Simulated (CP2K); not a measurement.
MoSe2: single-point calculation

- system: MoSe2 (R3m, 3 atoms in the cell)
- method: with the settings of its input (CP2K 2026.2)

The structure was built on a prototype by a generator. The geometry comes from this level: r2scan-rvv10. It belongs to a series of runs on one base structure; here: CUTOFF = 1000.

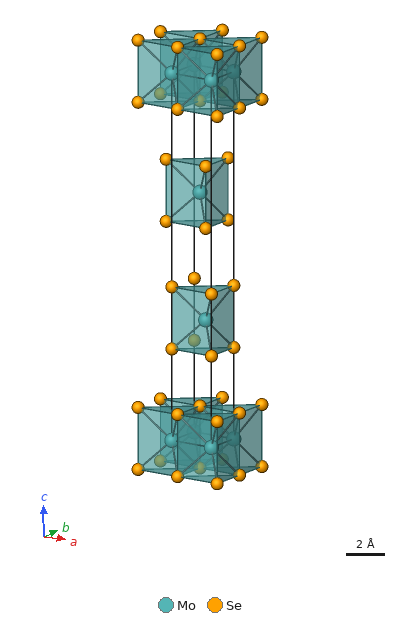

**Figure 1.** The structure (polyhedral view of the cell 3 times as large as that of the calculation, set on its symmetry axes, seen slightly off an axis; polyhedra are completed across the faces of the cell).

Input:
```
&GLOBAL
 PROJECT run
 RUN_TYPE ENERGY_FORCE
 PRINT_LEVEL LOW
&END GLOBAL
&FORCE_EVAL
 METHOD QS
 STRESS_TENSOR ANALYTICAL
 &DFT
  BASIS_SET_FILE_NAME BASIS_MOLOPT
  POTENTIAL_FILE_NAME GTH_POTENTIALS
  &QS
   EXTRAPOLATION USE_GUESS
  &END QS
  &MGRID
   CUTOFF 1000
   REL_CUTOFF 50
  &END MGRID
  &XC
   &XC_FUNCTIONAL PBE
   &END XC_FUNCTIONAL
  &END XC
  &KPOINTS
   SCHEME MONKHORST-PACK 5 5 5
   SYMMETRY F
   FULL_GRID F
  &END KPOINTS
  &SCF
   ADDED_MOS 9
   EPS_SCF 1e-6
   MAX_SCF 80
   &DIAGONALIZATION
   &END DIAGONALIZATION
   &MIXING
    METHOD BROYDEN_MIXING
    ALPHA 0.3
   &END MIXING
   &SMEAR
    METHOD FERMI_DIRAC
    ELECTRONIC_TEMPERATURE [K] 232
   &END SMEAR
   &PRINT
    &ITERATION_INFO
    &END ITERATION_INFO
   &END PRINT
  &END SCF
  &PRINT
   &BAND_STRUCTURE
    FILE_NAME bands.bs
    ADDED_MOS 6
    &KPOINT_SET
     UNITS B_VECTOR
     SPECIAL_POINT 0.00000000 0.00000000 0.00000000
     NPOINTS 0
    &END KPOINT_SET
    &KPOINT_SET
     UNITS B_VECTOR
     SPECIAL_POINT -0.50000000 -0.50000000 -0.50000000
     NPOINTS 0
    &END KPOINT_SET
    &KPOINT_SET
     UNITS B_VECTOR
     SPECIAL_POINT -0.50000000 -0.18091285 -0.81908715
     NPOINTS 0
    &END KPOINT_SET
    &KPOINT_SET
     UNITS B_VECTOR
     SPECIAL_POINT -0.18091285 0.18091285 -0.50000000
     NPOINTS 0
    &END KPOINT_SET
    &KPOINT_SET
     UNITS B_VECTOR
     SPECIAL_POINT 0.00000000 0.00000000 -0.50000000
     NPOINTS 0
    &END KPOINT_SET
    &KPOINT_SET
     UNITS B_VECTOR
     SPECIAL_POINT 0.00000000 0.34045643 -0.34045643
     NPOINTS 0
    &END KPOINT_SET
    &KPOINT_SET
     UNITS B_VECTOR
     SPECIAL_POINT -0.34045643 0.00000000 -0.65954357
     NPOINTS 0
    &END KPOINT_SET
    &KPOINT_SET
     UNITS B_VECTOR
     SPECIAL_POINT -0.50000000 0.00000000 -0.50000000
     NPOINTS 0
    &END KPOINT_SET
    &KPOINT_SET
     UNITS B_VECTOR
     SPECIAL_POINT 0.00000000 0.18750000 -0.18750000
     NPOINTS 0
    &END KPOINT_SET
    &KPOINT_SET
     UNITS B_VECTOR
     SPECIAL_POINT -0.16282157 0.16282157 -0.50000000
     NPOINTS 0
    &END KPOINT_SET
   &END BAND_STRUCTURE
  &END PRINT
 &END DFT
 &SUBSYS
  &CELL
   A 6.80661565 0.00000000 0.00000000
   B 6.00262370 3.20913155 0.00000000
   C 6.00262370 1.50385270 2.83495192
  &END CELL
  &COORD
   SCALED
   Mo -0.00002181 -0.00002181 -0.00002181
   Se 0.41782925 0.41782925 0.41782925
   Se 0.24885923 0.24885923 0.24885923
  &END COORD
  &KIND Mo
   BASIS_SET SZV-MOLOPT-SR-GTH
   POTENTIAL GTH-PBE
  &END KIND
  &KIND Se
   BASIS_SET SZV-MOLOPT-SR-GTH
   POTENTIAL GTH-PBE
  &END KIND
 &END SUBSYS
 &PRINT
  &STRESS_TENSOR
  &END STRESS_TENSOR
  &FORCES
  &END FORCES
 &END PRINT
&END FORCE_EVAL
```

Launched with:
```bash
cp2k.psmp -i run.inp
```

Log:
```
spfxaq

 CP2K| version string:                                       CP2K version 2026.2
 CP2K|            -lib tblite libvori libbqb
 CP2K| Input file name                                                   run.inp

 GLOBAL| Force Environment number                                              1
 GLOBAL| Cholesky decomposition library                                ScaLAPACK
 GLOBAL| Direct generalized diagonalization requested                          F
 GLOBAL| Matrix multiplication library                                 ScaLAPACK

 GENERATE|  Preliminary Number of Bonds generated:                             0
 GENERATE|  Achieved consistency in connectivity generation.

 *******************************************************************************
 *******************************************************************************
 **                                                                           **
 **     #####                         ##              ##                      **
 **    ##   ##            ##          ##              ##                      **
 **   ##     ##                       ##            ######                    **
 **   ##     ##  ##   ##  ##   #####  ##  ##   ####   ##    #####    #####    **
 **   ##     ##  ##   ##  ##  ##      ## ##   ##      ##   ##   ##  ##   ##   **
 **   ##  ## ##  ##   ##  ##  ##      ####     ###    ##   ######   ######    **
 **    ##  ###   ##   ##  ##  ##      ## ##      ##   ##   ##       ##        **
 **     #######   #####   ##   #####  ##  ##  ####    ##    #####   ##        **
 **           ##                                                    ##        **
 **                                                                           **
 **                                                ... make the atoms dance   **
 **                                                                           **
 **                      J. Chem. Phys. 152, 194103 (2020)                    **
 **                                                                           **
 *******************************************************************************

 *** available. The full set of unoccupied MOs will be used. Use           ***
 *** 'ADDED_MOS -1' to always use all available MOs and to get rid of this ***
 *** warning.                                                              ***

 TOTAL NUMBERS AND MAXIMUM NUMBERS

  Total number of            - Atomic kinds:                                   2
                             - Atoms:                                          3
                             - Shell sets:                                     3
                             - Shells:                                         8
                             - Primitive Cartesian functions:                 15
                             - Cartesian basis functions:                     19
                             - Spherical basis functions:                     18

  Maximum angular momentum of- Orbital basis functions:                        2
                             - Local part of the GTH pseudopotential:          2
                             - Non-local part of the GTH pseudopotential:      4

 SCF PARAMETERS         Density guess:                                    ATOMIC
                        --------------------------------------------------------
                        max_scf:                                              80
                        max_scf_history:                                       0
                        max_diis:                                              4
                        --------------------------------------------------------
                        eps_scf:                                        1.00E-06
                        eps_scf_history:                                0.00E+00
                        eps_diis:                                       1.00E-01
                        eps_eigval:                                     1.00E-05
                        --------------------------------------------------------
                        level_shift [a.u.]:                             0.000000
                        added MOs                                         5    0
                        --------------------------------------------------------
                        Mixing method:                            BROYDEN_MIXING
                                                charge density mixing in g-space
                        --------------------------------------------------------
                        Smear method:                                FERMI_DIRAC
                        Electronic temperature [K]:                        232.0
                        Electronic temperature [a.u.]:                  7.35E-04
                        Accuracy threshold:                             1.00E-10
                        --------------------------------------------------------
                        No outer SCF

 Extrapolation method: initial_guess

 Number of electrons:                                                         26
 Number of occupied orbitals:                                                 13
 Number of molecular orbitals:                                                18

 Number of orbital functions:                                                 18
 Number of independent orbital functions:                                     18

 SCF WAVEFUNCTION OPTIMIZATION

  ------------------------------------------------------------------------------
     1 NoMix/Diag. 0.30E+00    2.3     0.88399328       -87.2193581854 -8.72E+01
     2 Broy./Diag. 0.30E+00    3.5     0.45624933       -88.8441352740 -1.62E+00
     3 Broy./Diag. 0.30E+00    3.6     0.01034050       -87.0443416010  1.80E+00
     4 Broy./Diag. 0.30E+00    3.6     0.02670877       -87.0338905303  1.05E-02
     5 Broy./Diag. 0.30E+00    3.6     0.01535905       -86.9669221631  6.70E-02
     6 Broy./Diag. 0.30E+00    3.7     0.01039774       -87.0382467332 -7.13E-02
     7 Broy./Diag. 0.30E+00    3.6     0.00367229       -86.9895668017  4.87E-02
     8 Broy./Diag. 0.30E+00    3.6     0.00002351       -87.0082538779 -1.87E-02
     9 Broy./Diag. 0.30E+00    3.5     0.00002935       -87.0078559269  3.98E-04
    10 Broy./Diag. 0.30E+00    3.7     0.00000601       -87.0077916884  6.42E-05
    11 Broy./Diag. 0.30E+00    3.7     0.00000464       -87.0077771260  1.46E-05
    12 Broy./Diag. 0.30E+00    3.6     0.00000064       -87.0077754987  1.63E-06

  *** SCF run converged in    12 steps ***

  Electronic density on regular grids:        -25.9999999976        0.0000000024
  Core density on regular grids:               25.9999999972       -0.0000000028
  Total charge density on r-space grids:       -0.0000000004
  Total charge density g-space grids:          -0.0000000004

  Overlap energy of the core charge distribution:               0.00000000008449
  Self energy of the core charge distribution:               -168.40788937088979
  Core Hamiltonian energy:                                     39.49665196589965
  Hartree energy:                                              54.20965031675325
  Exchange-correlation energy:                                -12.30618841054033
  Electronic entropic energy:                                  -0.00000000000018
  Fermi energy:                                                 0.34025641106971

  Total energy:                                               -87.00777549869291
  Total energy (extrapolated to T->0):                        -87.00777549869282

 KPOINTS| Band Structure Calculation
 KPOINTS| Number of k-point sets                                              10
 KPOINTS| Number of added MOs/bands                                            6
 KPOINTS| Number of k-points in set    1                                       1
 KPOINTS| In units of b-vector [2pi/Bohr]
 KPOINTS| Special point     1 not specifi     0.000000     0.000000     0.000000
 KPOINTS| Time for k-point line                                            0.002
 KPOINTS| Number of k-points in set    2                                       1
 KPOINTS| In units of b-vector [2pi/Bohr]
 KPOINTS| Special point     1 not specifi    -0.500000    -0.500000    -0.500000
 KPOINTS| Time for k-point line                                            0.002
 KPOINTS| Number of k-points in set    3                                       1
 KPOINTS| In units of b-vector [2pi/Bohr]
 KPOINTS| Special point     1 not specifi    -0.500000    -0.180913    -0.819087
 KPOINTS| Time for k-point line                                            0.002
 KPOINTS| Number of k-points in set    4                                       1
 KPOINTS| In units of b-vector [2pi/Bohr]
 KPOINTS| Special point     1 not specifi    -0.180913     0.180913    -0.500000
 KPOINTS| Time for k-point line                                            0.002
 KPOINTS| Number of k-points in set    5                                       1
 KPOINTS| In units of b-vector [2pi/Bohr]
 KPOINTS| Special point     1 not specifi     0.000000     0.000000    -0.500000
 KPOINTS| Time for k-point line                                            0.002
 KPOINTS| Number of k-points in set    6                                       1
 KPOINTS| In units of b-vector [2pi/Bohr]
 KPOINTS| Special point     1 not specifi     0.000000     0.340456    -0.340456
 KPOINTS| Time for k-point line                                            0.002
 KPOINTS| Number of k-points in set    7                                       1
 KPOINTS| In units of b-vector [2pi/Bohr]
 KPOINTS| Special point     1 not specifi    -0.340456     0.000000    -0.659544
 KPOINTS| Time for k-point line                                            0.002
 KPOINTS| Number of k-points in set    8                                       1
 KPOINTS| In units of b-vector [2pi/Bohr]
 KPOINTS| Special point     1 not specifi    -0.500000     0.000000    -0.500000
 KPOINTS| Time for k-point line                                            0.002
 KPOINTS| Number of k-points in set    9                                       1
 KPOINTS| In units of b-vector [2pi/Bohr]
 KPOINTS| Special point     1 not specifi     0.000000     0.187500    -0.187500
 KPOINTS| Time for k-point line                                            0.002
 KPOINTS| Number of k-points in set   10                                       1
 KPOINTS| In units of b-vector [2pi/Bohr]
 KPOINTS| Special point     1 not specifi    -0.162822     0.162822    -0.500000
 KPOINTS| Time for k-point line                                            0.002

 ENERGY| Total FORCE_EVAL ( QS ) energy [hartree]            -87.007770818955734

 FORCES| Atomic forces [hartree/bohr]
 FORCES|   Atom     x               y               z               |f|
 FORCES|      1 -1.87689400E-04 -4.70195078E-05 -2.83057134E-05   1.95548864E-04
 FORCES|      2  2.81249458E-02  7.04626036E-03  4.23848382E-03   2.93023396E-02
 FORCES|      3 -2.79372565E-02 -6.99924087E-03 -4.21017812E-03   2.91067909E-02
 FORCES| Sum    -7.17275198E-11 -1.78497070E-11 -1.09537518E-11
 FORCES| Total atomic force                                       7.47223782E-11

 STRESS| Analytical stress tensor [bar]
 STRESS|                        x                   y                   z
 STRESS|      x        1.52183851620E+05   1.75488417610E+03   1.05560238173E+03
 STRESS|      y        1.75488417610E+03   1.45618155813E+05   2.64362316825E+02
 STRESS|      z        1.05560238173E+03   2.64362316825E+02   1.45338374694E+05
 STRESS| 1/3 Trace                                             1.47713460709E+05
 STRESS| Determinant                                           3.22018523956E+15

 STRESS| Eigenvectors and eigenvalues of the analytical stress tensor [bar]
 STRESS|                        1                   2                   3
 STRESS| Eigenvalues   1.45178536995E+05   1.45179305916E+05   1.52782539217E+05
 STRESS|      x          -0.255010936973     -0.117064213159      0.959825709190
 STRESS|      y           0.962535351031     -0.125352107725      0.240442398726
 STRESS|      z           0.092168975479      0.985181617310      0.144644601948
```

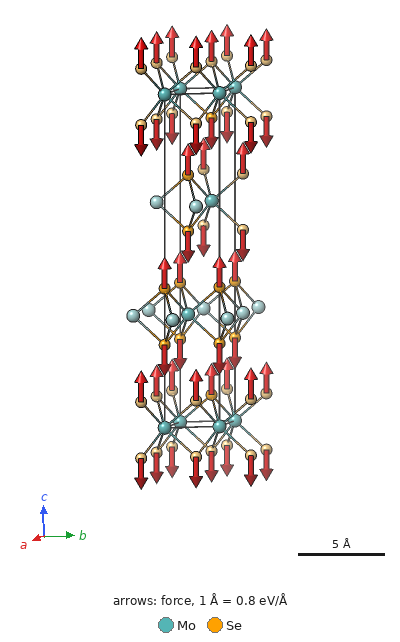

**Figure 2.** Forces on the atoms as red arrows (ball-and-stick view of the cell 3 times as large as that of the calculation, set on its symmetry axes, seen slightly off an axis; neighbours outside the cell are drawn fainter); the smallest are left out. The largest act on Se2 (1.51 eV/Å); Se3 (1.50 eV/Å). Atoms are counted from 1 in the order of the input and aren't labelled in the picture. The geometry is not a stationary point of this energy.

Results in brief:

- outcome: converged
- space group (tolerance 0.01 Å): R3m (160)
- electrons treated: 26
- free energy: −2367.6020 eV
- band gap: 0.66 eV
- pressure: 14.77 GPa
- largest force (length of the vector): 1.507 eV/Å
- hardware: 2 threads of Arm Neoverse V1, 24 GiB of memory available, shared host
- wall time: 49 s (CPU time 90 s)
- peak memory: 1.5 GiB

Remarks:

Settings chosen away from the usual ones: CUTOFF = 1000. The cell is under a pressure of 14.8 GPa at this level, so it is not at its equilibrium volume.
